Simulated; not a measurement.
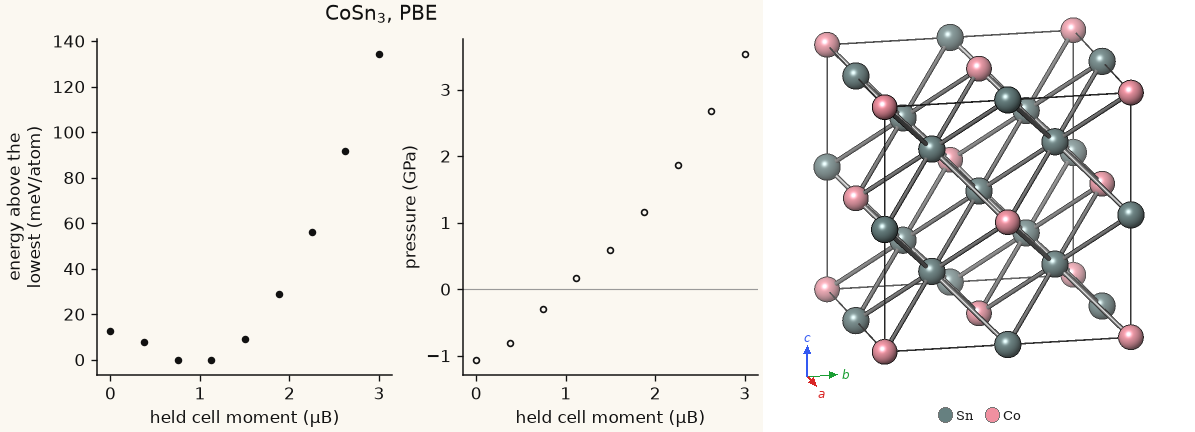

The picture above shows the energy above the lowest and pressure against held cell moment for CoSn₃, space group Fm-3m (No. 225) (cell built by us, not taken from a database). The conventional cell is drawn beside the plot.

Starting cell:
```
CELL_PARAMETERS angstrom
0.00000 3.54920 3.54920
3.54920 0.00000 3.54920
3.54920 3.54920 0.00000
ATOMIC_POSITIONS crystal
Sn 0.25000 0.25000 0.25000
Sn 0.75000 0.75000 0.75000
Sn 0.50000 0.50000 0.50000
Co 0.00000 0.00000 0.00000
```

Method: fixed-spin-moment curve at fixed atoms: the total collinear moment of the cell is held, energies count from the lowest point of the curve, pressure is positive in compression; plane-wave DFT of a periodic cell. Level: PBE, collinear spin.

- cell charge: 0 e
- exact exchange fraction: 0
- potentials: PAW default
- wave cutoff: 420 eV
- k mesh: 10x10x10
- k shift: none
- occupation rule: Gaussian
- occupation width: 0.1 eV

At which held cell moment is the energy above the lowest least?

The lowest computed point is at held cell moment 1.12 μB (0 meV/atom).

How does the pressure vary with held cell moment?

It rises from −1.060 GPa at held cell moment 0.00 μB to 3.533 GPa at 3.00 μB, and changes sign near 0.99 μB.

Note: one run started without moments.

Run times: 9 timed runs behind this (PBE single point; inputs of 4 atoms) took 12 to 32 s of wall time each (median 27 s), on one thread of Arm Neoverse V2. Launch command: `dft run input.yaml --threads 1 --pin off --max-ram 2560MiB --backend cpu --events-out ev --progress --plain --runs-dir out`. The hosts were shared with other jobs. The program was a development build.
